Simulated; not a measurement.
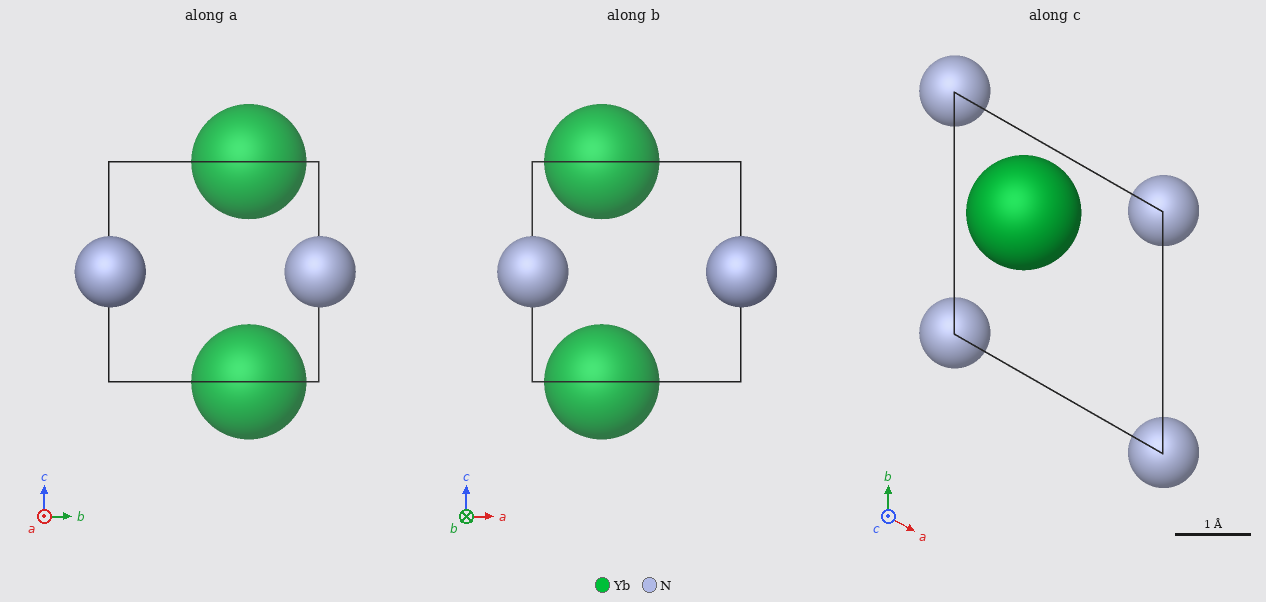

This spheres-only model is shown along the a axis, along the b axis and along the c axis. The box is the unit cell; atoms on or close to its faces, edges and corners are drawn wherever they repeat.

Lattice parameters: a = 3.2338 Å, b = 3.2510 Å, c = 2.9595 Å, α = 90.000°, β = 90.000°, γ = 119.825°.

Reconstruct the structure as a CIF in P1 with every atom of the cell, with free fractional coordinates to two decimals.

```cif
data_structure
_symmetry_space_group_name_H-M 'P 1'
_symmetry_Int_Tables_number 1
_cell_length_a 3.2338
_cell_length_b 3.2510
_cell_length_c 2.9595
_cell_angle_alpha 90.000
_cell_angle_beta 90.000
_cell_angle_gamma 119.825
_cell_volume 26.99
loop_
_atom_site_label
_atom_site_type_symbol
_atom_site_fract_x
_atom_site_fract_y
_atom_site_fract_z
_atom_site_occupancy
Yb1 Yb 0.33 0.67 0.00 1
N1 N 0.00 0.01 0.50 1
```

The structure comes from a structure type filled with these elements by a generator (whether the compound takes this form wasn't checked). It was relaxed at fixed volume with DFT PBE+U, scalar-relativistic, plane waves, PAW.

At this level of theory the run's own cell isn't at rest (compressed, at 6 GPa), so its distances can differ from those at equilibrium, the more so the softer the solid.

Timing: the PBE+U fixed-volume relaxation behind this (2 atoms in its input) took 83 s (wall time) on 2 threads of Arm Neoverse V2, with a peak memory of 0.54 GiB. The command was `dft run input.yaml --threads 2 --pin off --max-ram 2662MiB --backend cpu --events-out ev --progress --plain --runs-dir out`. The host was shared, so the time is rough. The program was a development build.
